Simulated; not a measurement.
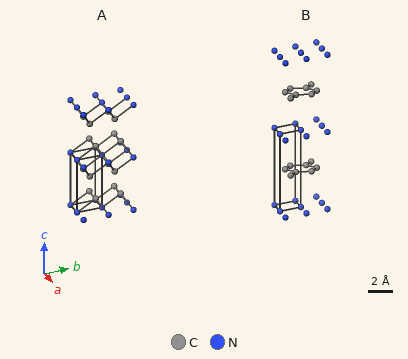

Two geometries of crystalline C$_{2}$N (a generated structure, set up in P-3m1) (coarse preliminary run), drawn at one scale. One is the start of a relaxation, the other its converged end. The picture is a ball-and-stick view of the cell of the calculation, repeated 2 × 2 × 2 with one cell outlined, seen slightly off an axis.

The calculation used an electronic-structure code, DFT PBE, scalar-relativistic, plane waves, PAW. Settings: plane-wave cutoff 420 eV; k-point mesh 6 × 6 × 4; occupations gaussian; smearing width 0.1 eV; no spin polarisation; cell and atoms relaxed; force threshold 0.04 eV/Å; at most 70 steps.

> Which geometry has the lower energy?

Structure B is the relaxed one. The largest moves relative to the cell, 1.70 Å, are those of C atoms. N stays in place. The volume changes by +3.6 %, with a = b 2.864 → 2.404 Å (−16.1 %), c 4.638 → 6.819 Å (+47.0 %). Some distances before and after: C–N 2.020 → 3.681 Å, C–C 2.848 → 1.388 Å. New near contacts form, among them: C–C (2.85 → 1.39 Å). The space group (tolerance 0.01 Å) goes from P-3m1 (No. 164) to P6/mmm (No. 191). Over 29 accepted moves (34 points after the start) the energy falls by 2267 meV per atom. The largest force component goes from 1.8 to under 0.0001 eV/Å. The pressure goes from −31.86 to 0.06 GPa. The line search rejected the trial step at point 21 of the run, counted from 0. The SCF was repeated 4 times at an unchanged geometry on a basis and grid sized afresh for the cell, which shifted the energy by 33.3 meV per atom at most. Cost: 58 s on 1 thread of Intel(R) Xeon(R) Processor @ 2.50GHz (Skylake/Cascade Lake), with other jobs on the host, peak memory 0.31 GiB.
